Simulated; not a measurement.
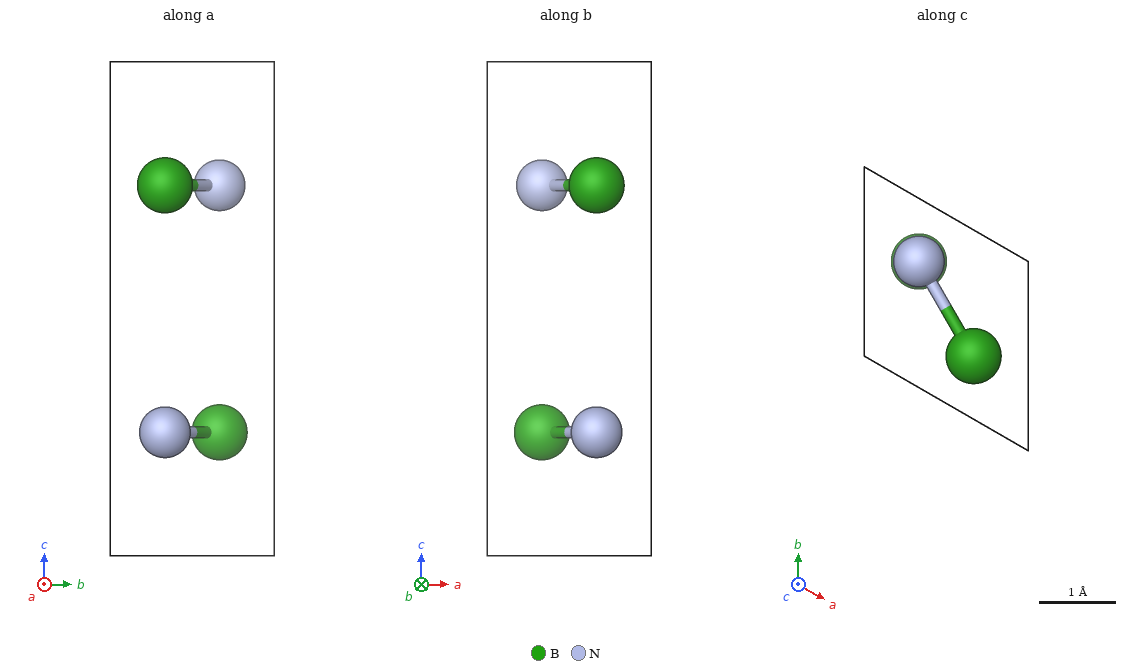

Drawn in the ball-and-stick manner and seen along the a axis, along the b axis and along the c axis. Thin lines show the conventional unit cell, with boundary atoms drawn in all their periodic places.

Lattice parameters: a = 2.501 Å, b = 2.501 Å, c = 6.527 Å, α = 90.00°, β = 90.00°, γ = 120.00°. Put a along x and b in the xy plane.

Question: Write down what is shown as a POSCAR file.

Answer:
```
B N
1.0
     2.501    0.000    0.000
    -1.250    2.166    0.000
     0.000    0.000    6.527
B N
2 2
Direct
  0.3333 0.6667 0.2500
  0.6667 0.3333 0.7500
  0.6667 0.3333 0.2500
  0.3333 0.6667 0.7500
```

The structure was taken from a structure type filled with these elements by a generator (whether the compound takes this form wasn't checked). The structure drawn was relaxed with DFT, r2SCAN+rVV10, plane waves, PAW.

The r2SCAN+rVV10 relaxation behind this (4 atoms in its input) took 18 s of wall time on 2 threads of Arm Neoverse V1, with a peak memory of 0.5 GiB. The host was shared, so the time is rough. The program was a development build.
